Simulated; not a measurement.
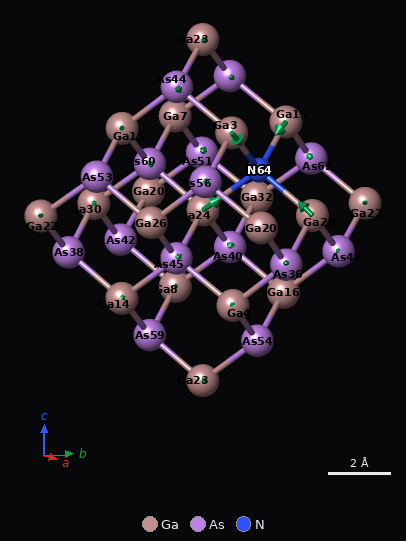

This is a relaxation of a crystal of Ga32As30N2 (a generated structure, set up in P1). The starting structure is drawn; green arrows show the displacements, 2 times their true length.

A ball-and-stick model of the atoms within 5.8 Å of the atom that moves most (axes of the cell of the calculation (origin shifted)), seen slightly off an axis.

Computed with DFT, PBEsol, PAW, plane waves. (plane-wave cutoff 420 eV; k-point mesh 1 × 1 × 1; mesh shifted by (0.25, 0.25, 0.25); no spin polarisation; cell relaxed at fixed shape; force threshold 0.03 eV/Å; at most 80 steps)

Q: Which element moves most?

A: Gallium: up to 0.41 Å, against 0.13 Å for arsenic.

Q: Describe the change and its energy.

A: A Ga atom moves most relative to the cell: 0.41 Å along [1 1 1]. Largest moves by element: Ga 0.41 Å, As 0.13 Å, N 0.05 Å. The volume changes by −0.4 %, with a = b = c 11.181 → 11.167 Å (−0.1 %). Some distances before and after: Ga–N 2.479 → 2.046 Å, Ga–N 2.409 → 2.047 Å, Ga–N 2.375 → 2.047 Å, As–Ga 2.406 → 2.506 Å. Bond angles that change, for instance: As–Ga–As 110.7° → 101.3°, Ga–As–Ga 109.0° → 118.3°, Ga–As–Ga 109.0° → 117.4°. Within 0.06 Å the space group is P1 at the start and Cmc2_1 at the end; at a tighter tolerance it can be lower. The energy falls by 70.6 meV per atom in 6 geometry steps. The largest force component goes from 1.7 to 0.0085 eV/Å. Pressure: 0.89 GPa at the start and 0.00 GPa at the end.

Time and hardware: the run behind this (64 atoms in its input) took 12 s of wall time on one NVIDIA GB300 GPU, with 8 threads of Arm Neoverse V2. Launch command: `dft run in.yaml --threads 8 --pin off --max-ram 118750MiB --runs-dir r --events-out ev --progress --plain --backend cuda --devices 0,`. The host was shared, so the time is rough. The program was a development build.
